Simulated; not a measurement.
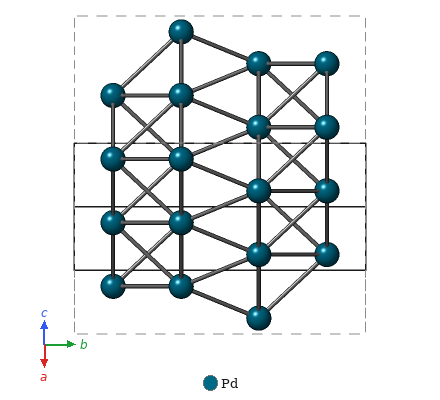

Pd (Cmcm, No. 63): the geometry given to an electronic-structure calculation, possibly off equilibrium; the starting structure was generated, so it need not be a known form of this composition.

```cif
data_structure
_symmetry_space_group_name_H-M 'Cmcm'
_symmetry_Int_Tables_number 63
_cell_length_a 2.7220
_cell_length_b 8.8654
_cell_length_c 2.7500
_cell_angle_alpha 90.000
_cell_angle_beta 90.000
_cell_angle_gamma 90.000
_cell_volume 66.36
loop_
_atom_site_label
_atom_site_type_symbol
_atom_site_symmetry_multiplicity
_atom_site_Wyckoff_symbol
_atom_site_fract_x
_atom_site_fract_y
_atom_site_fract_z
_atom_site_occupancy
Pd1 Pd 4 c 0.00000 0.63317 0.25000 1
```

### What will a Z-contrast image along [101] show? Simulation: incoherent imaging, intensity Z^1.8 per atom, probe width 1.30 Å, thin sample. The probe carries 25 % of its weight in a tail 2.5 times as wide. Shot noise was added.

The columns repeat on a centred rectangular net of 1.93 × 8.87 Å (plane group c2mm). All columns are alike (Pd). The shortest distance between visible columns is 1.93 Å in projection. Along the beam the structure repeats every 3.87 Å (by the cell; the image doesn't show it).

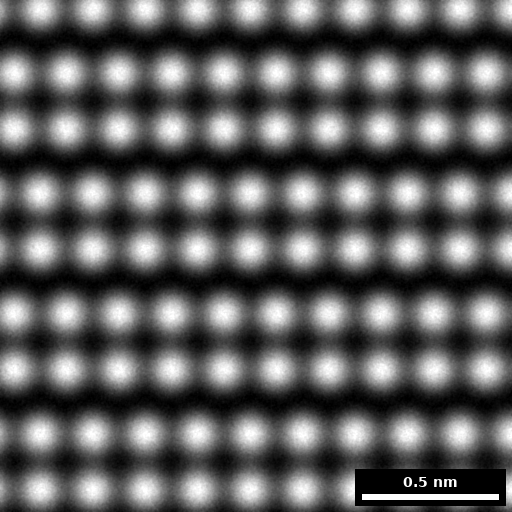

The simulated image.

The run behind this (2 atoms in its input) needed 37 s of wall time on 2 threads of AMD EPYC 7R43 (Zen 3). Launch command: `dft run input.yaml --threads 2 --pin off --max-ram 5120MiB --backend cpu --events-out ev --progress --plain --runs-dir out`. The host was shared, and the program was a development build.
